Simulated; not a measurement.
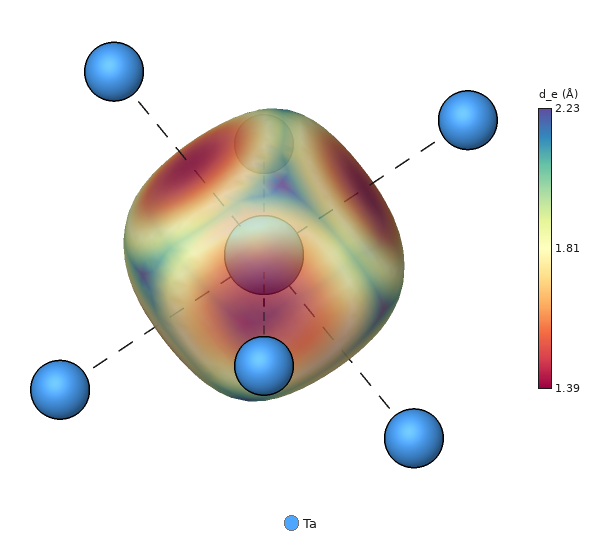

Hirshfeld surface computed for one Ta atom in Ta (Pm-3m), coloured by d_e. Dashed lines lead to the closest neighbours outside.

The surface is where the fragment's share of the procrystal density (the sum of the densities of spherically averaged neutral Hartree-Fock atoms) equals one half. d_i and d_e are the distances from the surface to the nearest nucleus inside and outside. From Rb on the atoms have core potentials, so only their outer electrons count.

The cell is taken from the end point of a relaxation with DFT, r2SCAN, plane waves (500 eV) with PAW, scalar-relativistic; the starting structure was generated, so it need not be a known form of this composition.

```
Ta
1.0
     2.72487    0.00000    0.00000
     0.00000    2.72487    0.00000
     0.00000    0.00000    2.72487
Ta
1
Direct
  0.00000 0.00000 0.00000
```

What is the shortest distance from the fragment to an atom outside it?

Ta–Ta, 2.72 Å.

How is the surface shared among contacts (nearest atom inside ··· nearest atom outside)?

Ta···Ta 100 %. The surface faces 6 neighbours with more than 2 % of its area each: 6 Ta.

Give the size and shape of the surface.

It encloses about 13.5 Å³, has an area of about 28 Å² and a globularity of 0.98 (1 for a sphere).

The r2SCAN relaxation behind this took 26 s (wall time) on one thread of Intel Xeon Platinum 8259CL (Skylake/Cascade Lake). The command was `dft run input.yaml --threads 1 --pin off --max-ram 3584MiB --backend cpu --events-out ev --progress --plain --runs-dir out`. The host was shared, and the program was a development build.
